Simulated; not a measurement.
Structure (in its standard cell), the geometry relaxed with DFT PBE, scalar-relativistic, plane waves, PAW; the starting structure was generated, so it need not be a known form of this composition:

```cif
data_structure
_symmetry_space_group_name_H-M 'P 1'
_symmetry_Int_Tables_number 1
_cell_length_a 2.9438
_cell_length_b 2.9438
_cell_length_c 28.1557
_cell_angle_alpha 90.000
_cell_angle_beta 90.000
_cell_angle_gamma 120.000
_cell_volume 211.31
loop_
_atom_site_label
_atom_site_type_symbol
_atom_site_fract_x
_atom_site_fract_y
_atom_site_fract_z
_atom_site_occupancy
Cu1 Cu 0.00000 0.00000 0.86589 1
Cu2 Cu 0.33333 0.66667 0.80077 1
Cu3 Cu 0.00000 0.00000 0.71133 1
Cu4 Cu 0.33333 0.66667 0.95534 1
O1 O 0.00000 0.00000 0.00000 1
O2 O 0.66667 0.33333 0.91198 1
O3 O 0.66667 0.33333 0.75468 1
Cu5 Cu 0.66667 0.33333 0.19923 1
Cu6 Cu 0.00000 0.00000 0.13411 1
Cu7 Cu 0.66667 0.33333 0.04466 1
Cu8 Cu 0.00000 0.00000 0.28867 1
O4 O 0.66667 0.33333 0.33333 1
O5 O 0.33333 0.66667 0.24532 1
O6 O 0.33333 0.66667 0.08802 1
Cu9 Cu 0.33333 0.66667 0.53256 1
Cu10 Cu 0.66667 0.33333 0.46744 1
Cu11 Cu 0.33333 0.66667 0.37799 1
Cu12 Cu 0.66667 0.33333 0.62201 1
O7 O 0.33333 0.66667 0.66667 1
O8 O 0.00000 0.00000 0.57865 1
O9 O 0.00000 0.00000 0.42135 1
```

### Predict the [100] zone-axis pattern (100 kV, kinematic, B = 0.5 Å²).

The spots form an oblique net whose two shortest vectors correspond to d = 9.39 Å and 2.54 Å, 84.8° apart. They are 0 0 3 (itself too weak to see) and 0 -1 1 (weak). The pattern has symmetry 2. The lattice centring (R) removes all reflections that break −h + k + l = 3n; reflections such as 0 0 3, 0 0 6, 0 1 -16 are allowed by the space group alone, but for these atoms absent or too weak to see.

Strongest reflections with d > 0.99 Å, one of each family (|F|² from tabulated Gaussian fits of the electron scattering factors, times a small damping for the curvature of the Ewald sphere):

```
    hkl  d (Å)  I (strongest = 100)
 0 1 -7  2.153                  100
 0 1 14  1.579                   45
  0 2 7  1.215                   32
 0 0 12  2.346                   22
 0 0 21  1.341                   20
0 2 -14  1.077                   18
```

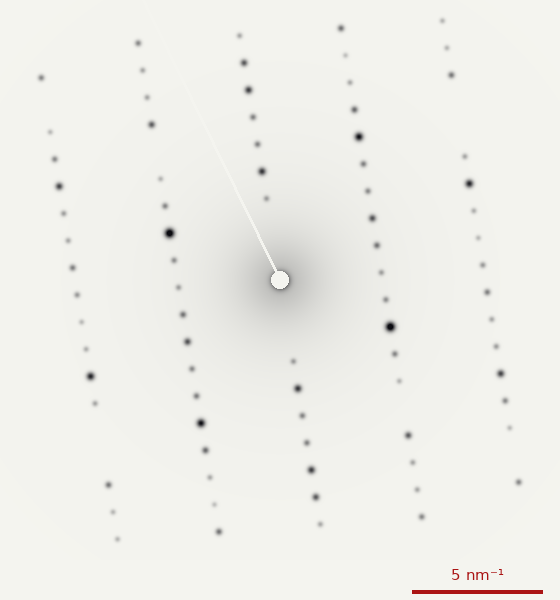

Calculated pattern, seen from the source side with [100] pointing towards the source.

Timing: the PBE cell relaxation behind this (7 atoms in its input) took 25 min on one thread (processor not recorded). The command was `dft run input.yaml --threads 1 --pin off --max-ram 2560MiB --backend cpu --events-out ev --progress --plain --runs-dir out`. The program was a development build.
